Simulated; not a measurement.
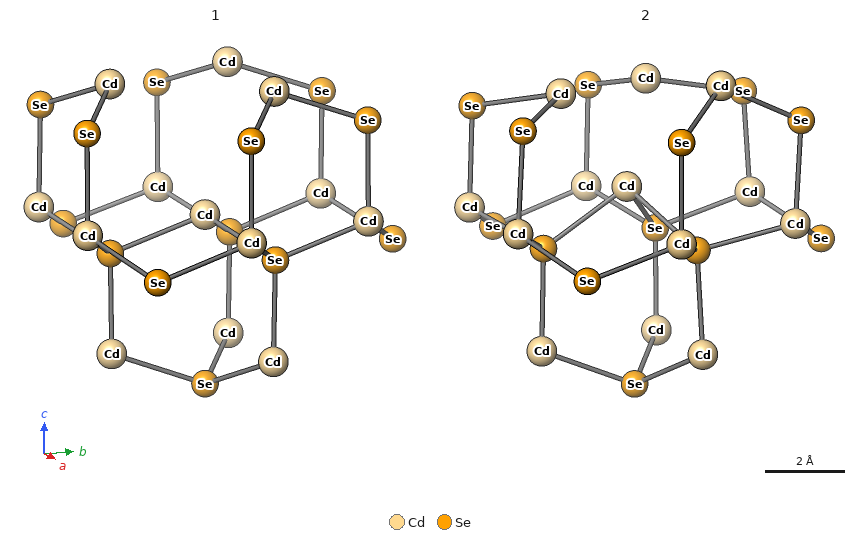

Two geometries of a defect cell of composition Cd48Se47, drawn at one scale. One is the start of a relaxation, the other its converged end. The picture is a ball-and-stick view of the atoms within 5.8 Å of the atom that moves most (axes of the cell of the calculation (origin shifted)), seen slightly off an axis.

Computed with DFT, PBEsol, PAW, plane waves. (plane-wave cutoff 420 eV; k-point mesh 1 × 1 × 1; mesh shifted by (0.25, 0.25, 0.25); collinear spin; atoms relaxed in a fixed cell; force threshold 0.03 eV/Å; at most 80 steps)

Which one is relaxed?

Answer. Structure 2 is the relaxed one. A Cd atom moves most: 0.74 Å roughly along [−1 −1 3]. Largest moves by element: Cd 0.74 Å, Se 0.36 Å. The cell doesn't change. Some distances before and after: Cd–Se 2.664 → 2.822 Å, Cd–Se 2.582 → 2.705 Å, Cd–Se 2.641 → 2.753 Å, Cd–Se 2.606 → 2.705 Å. Bond angles that change, for instance: Se–Cd–Se 108.8° → 93.1°, Cd–Se–Cd 108.5° → 123.7°, Cd–Se–Cd 108.1° → 123.1°. Over 14 geometry steps the energy falls by 1.175 eV per cell of the calculation. The largest force component goes from 0.5 to 0.021 eV/Å. The program noted that the starting moments weren't kept.

Cost: the PBEsol relaxation behind this (95 atoms in its input) took 45 s of wall time on one NVIDIA GB200 GPU, with 8 threads of Arm Neoverse V2. Command: `dft run in.yaml --threads 8 --pin off --max-ram 118750MiB --runs-dir r --events-out ev --progress --plain --backend cuda --devices 0, --max-vram 170GiB`. The host was shared with other jobs. The program was a development build.
